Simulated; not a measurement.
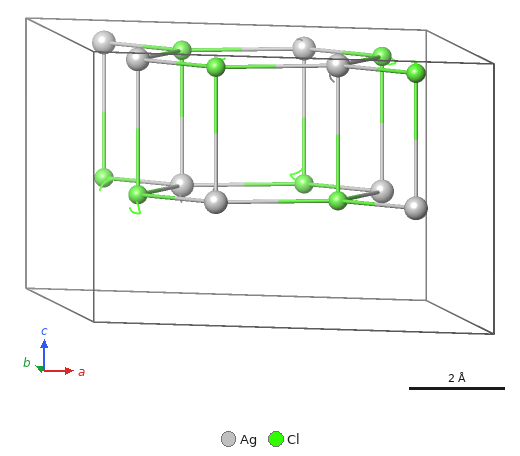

First-principles dynamics of a 16-atom cell of AgCl (built on the wurtzite type), of which 81 fs are on record. Lines trace each atom's path, in the colour of its element; spheres stand at the starting positions. Seen from a free direction in the simulation cell.

The calculation used an electronic-structure code, DFT, PBE, plane waves, PAW. Settings: plane-wave cutoff 420 eV; k-point mesh 3 × 3 × 2; Fermi-Dirac smearing 0.146 eV; Langevin thermostat (NVT); set temperature 1700 K; time step 3 fs.

Question: How do the atoms move?

Answer: In the second half of the run the atoms are, in the root-mean-square, this far from where they began (common drift taken out): Cl 0.42 Å, Ag 0.27 Å. The run lasts only 81 fs, too short to tell vibration from diffusion. Over the second half the temperature averages 1206 K (spread ±135 K). The potential energy still changes at the end, so equilibrium isn't shown. The potential energy in the second half lies on average 119 meV per atom above the first frame. The run was cut off by its time limit after 27 steps.

Cost: 7.6 min on 4 threads of Intel(R) Xeon(R) Processor @ 2.50GHz (Skylake/Cascade Lake) (shared host), peak memory 1.6 GiB.
